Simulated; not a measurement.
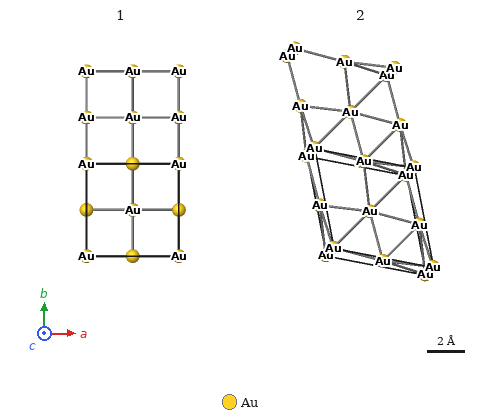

Two geometries of a crystal of Au (a generated structure, set up in I4_1/amd), drawn at one scale. One is the start of a relaxation, the other its converged end. A ball-and-stick model of the conventional cell (2 times the calculation's cell), repeated 1 × 2 × 1 with one cell outlined, seen along the c axis. Lengths and directions refer to the drawn axes.

These are results of DFT, PBE, plane waves (420 eV) with PAW, scalar-relativistic, not measurements. Set-up: plane-wave cutoff 420 eV; k-point mesh 13 × 13 × 9; occupations fermi dirac; smearing width 0.1 eV; no spin polarisation; cell and atoms relaxed; force threshold 0.01 eV/Å; at most 60 steps.

> Which one is relaxed?

Structure 2 is the relaxed one. Phase: beta-Sn type. The energy falls by 214 meV per atom in 22 accepted moves (27 points after the start). The largest force component goes from 0.00019 to under 0.0001 eV/Å. Pressure: 16.23 GPa at the start and −0.01 GPa at the end. The line search rejected the trial steps at points 9, 15, 17 of the run, counted from 0. The SCF was repeated twice at an unchanged geometry on a basis and grid sized afresh for the cell, which shifted the energy by 29.4 meV per atom at most. The largest moves relative to the cell, 0.069 Å, are those of Au atoms. The volume changes by +5.4 %, with a = b 5.072 → 5.617 Å (+10.8 %), c 2.769 → 2.821 Å (+1.9 %), α 90.0° → 75.5°, β 90.0° → 75.5°, γ 90.0° → 110.3°. Near-neighbour distances that change, for instance: Au–Au 3.844 → 2.885 Å, Au–Au 2.629 → 2.961 Å, Au–Au 3.278 → 2.962 Å, Au–Au 2.629 → 2.836 Å. The space group (tolerance 0.01 Å) goes from I4_1/amd (No. 141) to Cmcm (No. 63).

Time and hardware: the PBE relaxation behind this (2 atoms in its input) took 8.5 min of wall time on one thread of Intel Xeon Platinum 8259CL (Skylake/Cascade Lake). Command: `dft run input.yaml --threads 1 --pin off --max-ram 3584MiB --backend cpu --events-out ev --progress --plain --runs-dir out`. The host was shared with other jobs. The program was a development build.
